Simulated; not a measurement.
CaAl2Ge2

```
CELL_PARAMETERS angstrom
-2.14349 3.66243 -0.04545
2.15375 3.66835 -0.01420
-0.05406 0.05958 -7.33793
ATOMIC_POSITIONS crystal
Ca 0.50000 0.50000 0.50000
Al 0.83055 0.83299 0.87277
Al 0.16906 0.16733 0.12741
Ge 0.83285 0.83306 0.23676
Ge 0.16693 0.16703 0.76317
```

Space group P-1; built by placing these elements on a known structure type; computed pressure about −4 GPa in this cell.

Level of theory: DFT, PAW plane waves, PBEsol.

Q: Predict the valence pseudo-density and electron localisation function between the atoms.

A: Ca–Ge (3.09 Å): ρ is about 0.14 e/Å³ halfway; the ELF peaks at about 0.65 in the valence shell of Ge, 1.3 Å from its nucleus, and drops to about 0.10 between the two atoms.

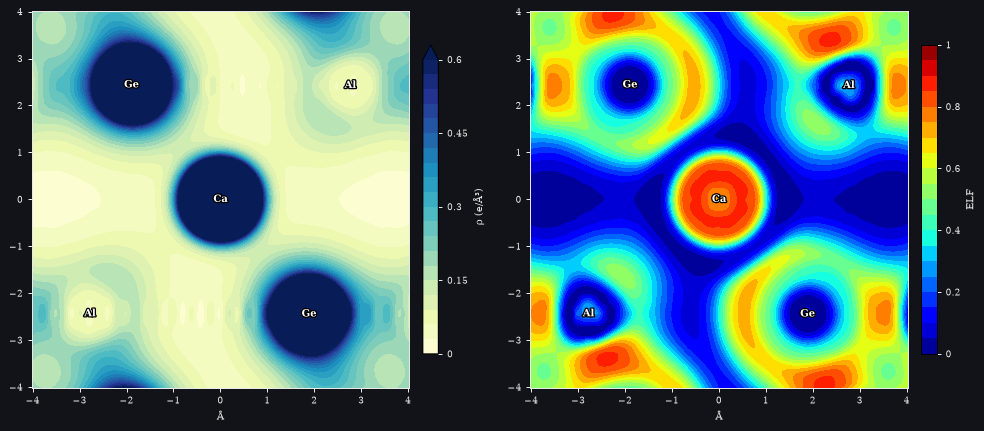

Computed valence pseudo-density and electron localisation function on the (11̄0) plane of the conventional cell, in this order. 

Core electrons are frozen (PAW), and the valence fields are smoothed inside the atomic spheres.

The run behind this (5 atoms in its input) took 22 s on 2 threads of AMD EPYC 7R43 (Zen 3), with a peak memory of 0.48 GiB. The command was `dft run input.yaml --threads 2 --pin off --max-ram 2560MiB --backend cpu --events-out ev --progress --plain --runs-dir out`. The host was shared with other jobs. The program was a development build.
